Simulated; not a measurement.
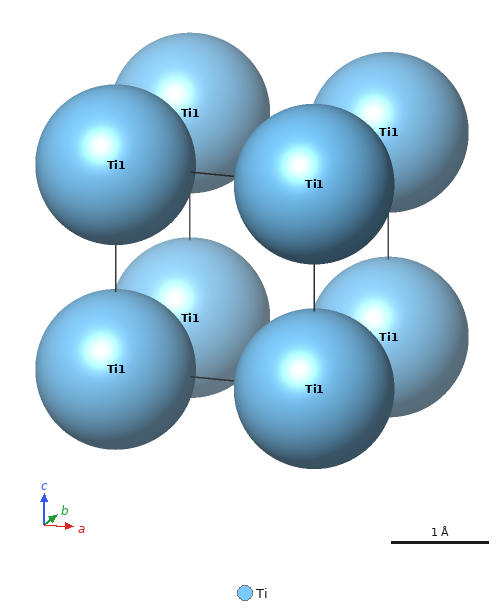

**Figure 1.** The structure as given in the input (spheres-only view of the cell of the calculation, seen slightly off an axis; atoms are numbered from 1 in the order of the input). An atom can appear more than once, as a periodic image.

## Single-point calculation, with input and output: Ti

System: Ti (Pm-3m, 1 atom in the cell).
Method: DFT, PBEsol, PAW with the program's default frozen-core files, scalar-relativistic, no spin polarisation.

Its volume is 0.60 times that of the source entry. It belongs to a series of runs on one base structure; here: volume scaled by 0.6, PAW files. Figures and captions count atoms from 1; the log counts them from 0 in places.

### Log
```
Engine: dft, aarch64-unknown-linux-gnu
Pseudopotentials: kind: paw
Pseudopotential: Ti, paw, valence charge 12, recommended cutoff 420 eV (normal), Ti.paw
Functional definition: PBEsol
  exchange = pbesol_x
  correlation = pbesol_c
Crystal: 1 atoms, lattice volume = 10.495 Å³
Basis set: ecut = 420 eV, 203 PW (Γ), exchange–correlation on 30×30×30 points (8 copies of the dense FFT grid, shifted against one another)
Bands: 10, of which v1, the nominal top of the filled ones, is band 6 counted from 1 (5 counted from 0)
Symmetry: 48 space group operations
Space group: Pm-3m (ITA 221), of the structure as read, at distance tolerance 2.2e-5 Å
k-points: 120 of 2744
Non-local potential: Ti, projectors of the file, l = 0: 3, l = 1: 2, l = 2: 3, l = 3: 1
PAW form: soft (Blöchl's): semilocal exchange-correlation on the pseudo side does not see the compensation charge
PAW frozen core: Ti, regenerated for the run's functional, and the local potential with it (the file was generated under x = pbe(κ = 0.804, μ = 0.2195149727645171), c = pbe(β = 0.06672455060314922))
PAW one-centre angular grid: Ti, 590 points (default); XC on 64 Gauss nodes
Initial density: superposition of atomic densities (neutral atoms: chi_scale 0, normalization atom), corrected by the library's trained network
Initial wavefunctions: pseudopotential atomic-orbital guess
Functional: x = pbesol(κ = 0.804, μ = 0.12345679012345678), c = pbesol(β = 0.046)
SCF iter   1: F=—  HF=-2471.539774 eV  |F-HF|=—  |Δ(HF+E_count)|=         —  Δρ=1.98e-2  dr2=1.70e-2  ethr=1.77e-3  ⟨swp⟩=4.4  Hψ=6480  notcnv=0
preconditioner: auto → none  [metal: Δε(μ)=0.016 eV  Ē_g=24.814 eV  σ=0.080 eV  W_gap=0.05  n_scr=0 (ndim 8)  ℏωp=36.2 eV  f_vac=0.000  D(μ)=1.18/eV (n_scr^D=18)]
SCF iter   2: F=—  HF=-2471.535953 eV  |F-HF|=—  |Δ(HF+E_count)|=   3.82e-3  Δρ=8.30e-3  dr2=1.73e-3  ethr=1.41e-4  ⟨swp⟩=2.0  Hψ=2555  notcnv=0
SCF iter   3: F=—  HF=-2471.535867 eV  |F-HF|=—  |Δ(HF+E_count)|=   8.57e-5  Δρ=2.83e-3  dr2=2.47e-4  ethr=1.44e-5  ⟨swp⟩=2.2  Hψ=1556  notcnv=0
SCF iter   4: F=—  HF=-2471.535852 eV  |F-HF|=—  |Δ(HF+E_count)|=   1.52e-5  Δρ=7.70e-5  dr2=3.03e-7  ethr=2.06e-6  ⟨swp⟩=2.0  Hψ=1414  notcnv=0
SCF iter   5: F=—  HF=-2471.535860 eV  |F-HF|=—  |Δ(HF+E_count)|=   7.69e-6  Δρ=1.04e-5  dr2=5.01e-9  ethr=2.52e-9  ⟨swp⟩=2.5  Hψ=1897  notcnv=0
SCF iter   6: F=-2471.535860 eV  HF=-2471.535860 eV  |F-HF|=2.73e-12  |Δ(HF+E_count)|=  3.05e-11  Δρ=7.86e-7  dr2=1.56e-11  ethr=4.18e-11  ⟨swp⟩=3.9  Hψ=5467  notcnv=0
SCF 1 converged in 6 iterations: F = -2471.535860 eV  dr2 = 1.56e-11
  greatest PAW one-centre occupation: 0.998 electrons in one spin orbital (limit 2), on the Ti atom at site 0 (counted from 0), in its partial waves of l = 0
```

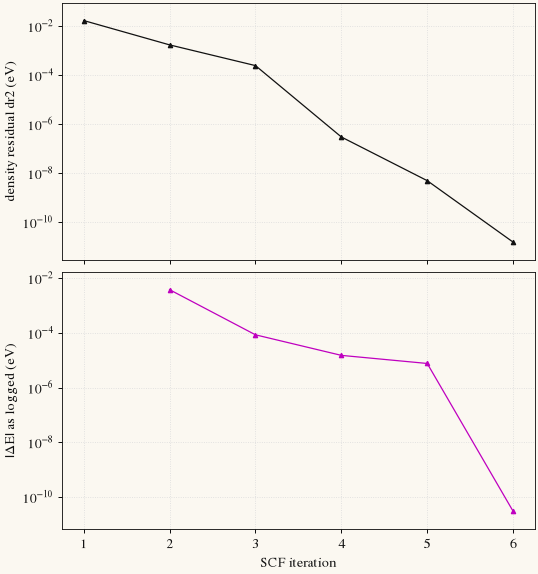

**Figure 2.** Convergence of the self-consistent field: density residual dr2 and size of the energy change against the SCF iteration. The residual falls at every step.

```
SCF converged after 6 iterations
Free energy (F): -2471.535860 eV
Harris-Foulkes:  -2471.535860 eV  (|F-HF|=2.73e-12)
Internal energy: -2471.511284 eV  (E = F + TS)
E sigma→0 (E₀):  -2471.523572 eV
Entropy (-TS):   -0.024576 eV (-24.576 meV/atom)
Fermi energy:    22.925464 eV
--- Per-component energies (eV) ---
  E_band       = -37.797927
  E_kinetic    = 291.659541
  E_local      = -573.919252  (includes V_loc(G=0)·N_el)
  E_nonlocal   = 15.602120
  E_hartree    = 268.147176
  E_xc         = -101.396643
  E_vxc        = -127.832976  (∫ρ·V_xc dr)
  E_paw        = -1028.158890  (= ΣΔE_a)
  E_vpaw       = -179.601776  (= ΣTr[D̂ρ^β])
  E_aug_tail   = 0.000135  (compensation charges beyond the density's cutoff)
  E_ewald      = -1343.584856
  E_core_change = 0.139384  (= ΣΔE_core)
  E_smearing   = -0.024576  (= −TS)
  E_closure    = -0.000000  (closes the sum)
  Σ components = -2471.535860   (vs F -2471.535860, Δ=0.00e0)
--- Forces (eV/Å), atoms counted from 1 ---
  atom   1  Ti    -0.00000000    -0.00000000     0.00000000
  max |Σ_I F_I| component: 1.44e-32 eV/Å
--- Stress (GPa, compression-positive) ---
      103.341783       0.000000       0.000000
       -0.000000     103.341783       0.000000
       -0.000000       0.000000     103.341783
  P = ⅓ Tr σ = 103.3418 GPa (1033.418 kbar)
--- Band table (eV; the first three rows and the last of 120) ---
  k-point 0: bands = ["-33.7253", "-7.7359", "-7.7359", "-7.7359", "16.8809", "19.7660", "19.7660", "29.8267", "29.8267", "29.8267"]
  k-point 1: bands = ["-33.6872", "-7.9541", "-7.7175", "-7.7175", "17.1015", "19.8275", "20.0326", "29.5726", "29.5726", "29.8454"]
  k-point 2: bands = ["-33.5788", "-8.5448", "-7.6656", "-7.6656", "17.6793", "20.0035", "20.8175", "28.9054", "28.9054", "29.8979"]
  k-point 119: bands = ["-31.4000", "-10.2151", "-10.2151", "-10.2151", "19.5023", "19.5023", "19.5023", "32.4574", "32.4671", "32.4671"]
--- Löwdin populations: 1 site ---
  site symbol       q [e]
     0     Ti     11.9443
  spilling = 0.004644 (of n_electrons = 12.000000)
```

### File populations.tsv
```
# site	symbol	l	j	q
# orbitals = lowdin
# n_electrons = 12.000000
# spilling = 0.004644
0	Ti	0_3S	-	1.777458
0	Ti	0_4S	-	0.683986
0	Ti	1_3P	-	5.903737
0	Ti	2_3D	-	3.579085
```

### File rho_z.tsv
```
# z_ang	rho[e/angstrom^3]
# format = dft-planar-average/11
# lattice	2.189394731	0.000000000	0.000000000
# lattice	0.000000000	2.189394731	0.000000000
# lattice	0.000000000	0.000000000	2.189394731
# sites	1
# site	22	0.000000000	0.000000000	0.000000000
0.000000	2.398856e0
0.145960	2.245353e0
0.291919	1.829497e0
0.437879	1.288702e0
0.583839	8.085433e-1
0.729798	5.060141e-1
0.875758	3.711846e-1
1.021718	3.269928e-1
1.167677	3.269928e-1
1.313637	3.711846e-1
1.459596	5.060141e-1
1.605556	8.085433e-1
1.751516	1.288702e0
1.897475	1.829497e0
2.043435	2.245353e0
```

### File v_z.tsv
```
# z_ang	v_es[eV]	v_tot[eV]
# format = dft-planar-average/11
# xc	pbesol
# density_cutoff_ev	1680
# datasets	Ti=:simpson_from_first_knot:soft:shift=-797321
# lattice	2.189394731	0.000000000	0.000000000
# lattice	0.000000000	2.189394731	0.000000000
# lattice	0.000000000	0.000000000	2.189394731
# sites	1
# site	22	0.000000000	0.000000000	0.000000000
0.000000	3.088008e0	-1.291291e1
0.145960	3.572289e0	-1.222692e1
0.291919	5.071996e0	-1.012202e1
0.437879	7.598334e0	-6.681354e0
0.583839	1.098515e1	-2.204901e0
0.729798	1.466127e1	2.486869e0
0.875758	1.778599e1	6.323372e0
1.021718	1.942991e1	8.184686e0
1.167677	1.942991e1	8.184686e0
1.313637	1.778599e1	6.323372e0
1.459596	1.466127e1	2.486869e0
1.605556	1.098515e1	-2.204901e0
1.751516	7.598334e0	-6.681354e0
1.897475	5.071996e0	-1.012202e1
2.043435	3.572289e0	-1.222692e1
```

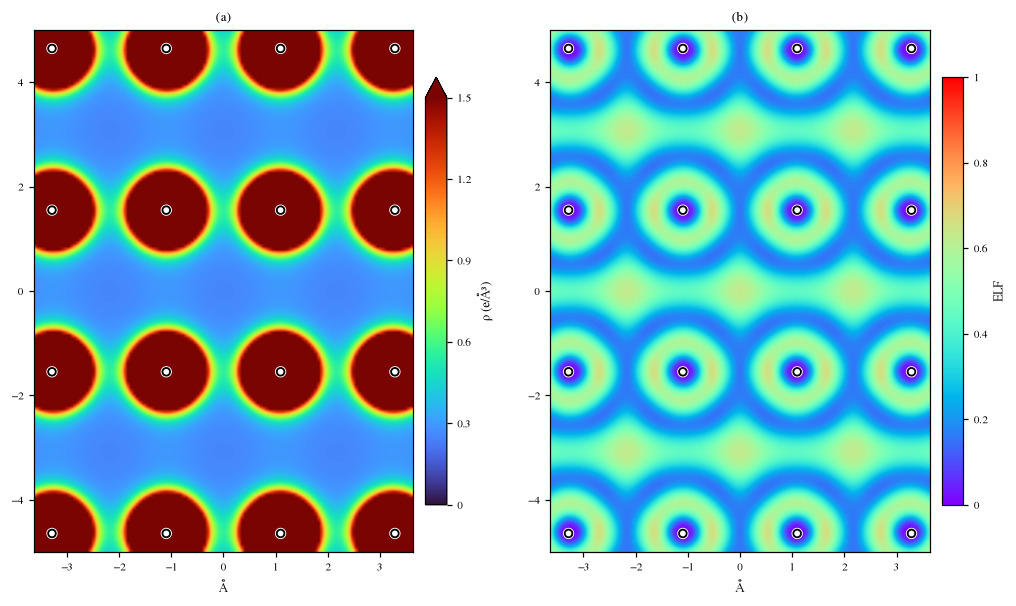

**Figure 3.** (a) valence electron density; (b) ELF on the (011) plane of the conventional cell. Circles mark the nuclei in the plane (Ti). Ti–Ti (2.19 Å): ρ at the midpoint is about 0.56 e/Å³; the ELF is about 0.15 at the midpoint; no localised pair between them. Away from the nuclei the density in this plane falls to 0.26 e/Å³ at its lowest.5. The strong features right at Ti lie inside the PAW spheres (semicore, d or f shells) and say nothing about bonding. In a PAW calculation such maps are meaningful between the atoms, not at the nuclei.

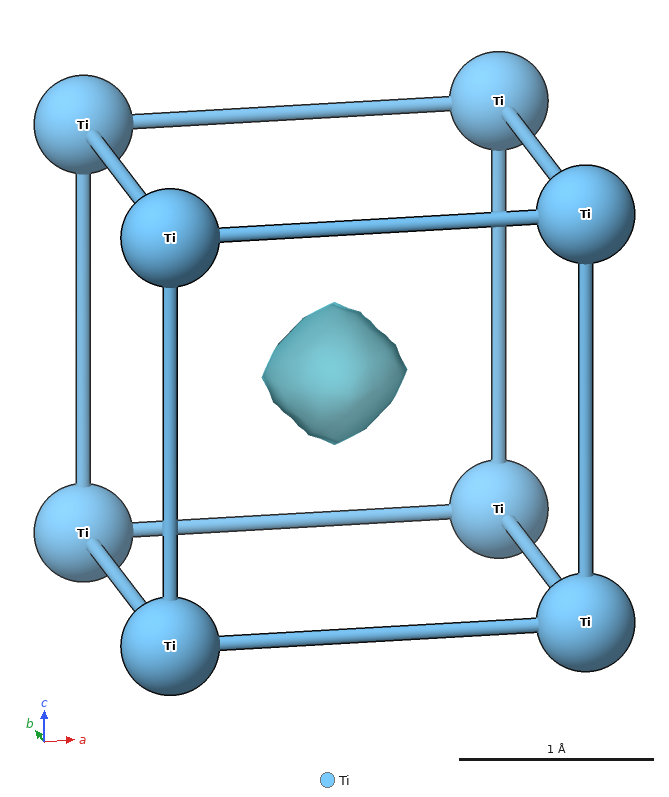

**Figure 4.** Isosurface of the ELF at 0.55 (cyan), seen slightly off an axis. Only the valence region is drawn (cores and ρ < 0.01 e/Å³ removed). Sticks mark near contacts. The outline is the cell set on symmetry axes. Profiles from the grid: Ti–Ti (2.19 Å): the ELF is about 0.15 at the midpoint (no localised pair between them).

The run was set up as follows.

### The input
```yaml
crystal:
  lattice:
    - [2.1893947306, 0.0, 0.0]
    - [0.0, 2.1893947306, 0.0]
    - [0.0, 0.0, 2.1893947306]
  atoms:
    - { symbol: Ti, position: [0.0, 0.0, 0.0] }
kpoints:
  mp_grid: { grid: [14, 14, 14] }
scf:
  occupations: { method: fermi_dirac, width: 0.08 }
hamiltonian:
  xc: pbesol
  pseudopotentials: { kind: paw }
output:
  forces: true
  stress: true
  eigenvalues: true
  populations: true
  write_density: true
  write_potential: true
  elf: true
  volumetric_format: npy
```

Launched with:
```bash
dft run input.yaml --threads 1 --pin off --max-ram 2048MiB --backend cpu --events-out ev --progress --plain --runs-dir out
```

### Summary

| quantity | value |
| --- | --- |
| outcome | converged |
| space group (tolerance 0.01 Å) | Pm-3m (221) |
| electrons treated | 12 |
| free energy | −2471.5359 eV |
| Fermi energy | 22.925 eV |
| pressure | 103.34 GPa |
| largest force (length of the vector) | under 0.001 eV/Å |
| hardware | 1 thread of Arm Neoverse V1, 112 GiB of memory available, shared host |
| wall time | 1.5 s |
| peak memory | 0.27 GiB |

### Notes

The cell is under a pressure of 103 GPa at this level, so it is not at its volume of zero pressure.
